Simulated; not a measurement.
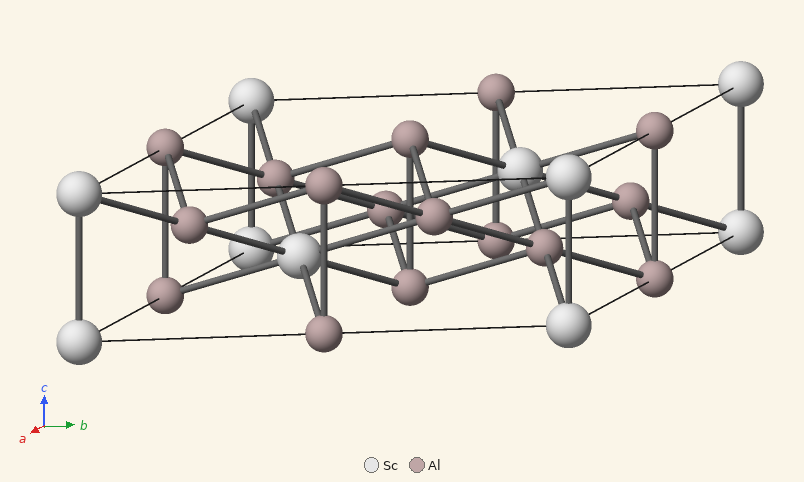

View slightly off an axis, drawn as a ball-and-stick model. Lines trace the edges of the conventional unit cell. Cell: a = 9.36 Å, b = 9.36 Å, c = 2.85 Å, α = 90.00°, β = 90.00°, γ = 120.00°.

The model was built from a structure type filled with these elements by a generator (whether the compound takes this form wasn't checked). Earlier steps of the study may have refined or changed the cell and positions. A calculation with the program used it as input.

### What can be read from this drawing?

Chemical formula ScAl$_{3}$. Its lattice is rhombohedral (trigonal R), its space group R-3m (No. 166). Content of the cell: 3 Sc, 9 Al (Z = 3). About every Sc there are six Al and two Sc in a cubic arrangement (about 2.9 Å to Al, 2.8 Å to Sc). Each Al has six Al and two Sc in a cubic arrangement (about 2.9 Å to Al, 2.9 Å to Sc). The bonds build a three-dimensional framework.

All computed values are from DFT PBE, scalar-relativistic, plane waves, PAW. Settings: E_cut = 420 eV, k-points about 0.13 Å⁻¹ apart, Gaussian smearing of 0.1 eV, no spin polarisation.

### Does it come out as a metal, or with a gap?

No gap: in this calculation bands cross the Fermi level.

### What does a Bader analysis give?

Sc +1.04 e; Al -0.35 e.

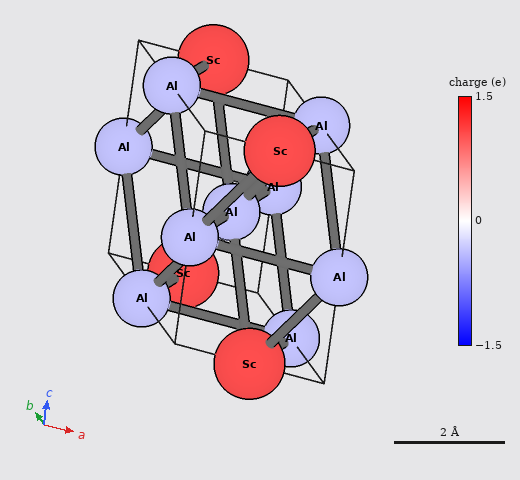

The atoms coloured by those charges. The run's cell of 4 atoms is drawn in a reduced setting, so axes and origin can differ from the first picture.

### Is this an equilibrium geometry for the method given?

Yes. All forces vanish to within 0.01 eV/Å. The pressure is 0.0 GPa, close to zero.

The PBE single point behind this (4 atoms in its input) took 3.5 min (wall time) on one thread of AMD EPYC (Zen 3), with a peak memory of 1.2 GiB. Command: `dft run input.yaml --threads 1 --pin off --max-ram 2560MiB --backend cpu --events-out ev --progress --plain --runs-dir out`. The host was shared, and the program was a development build.
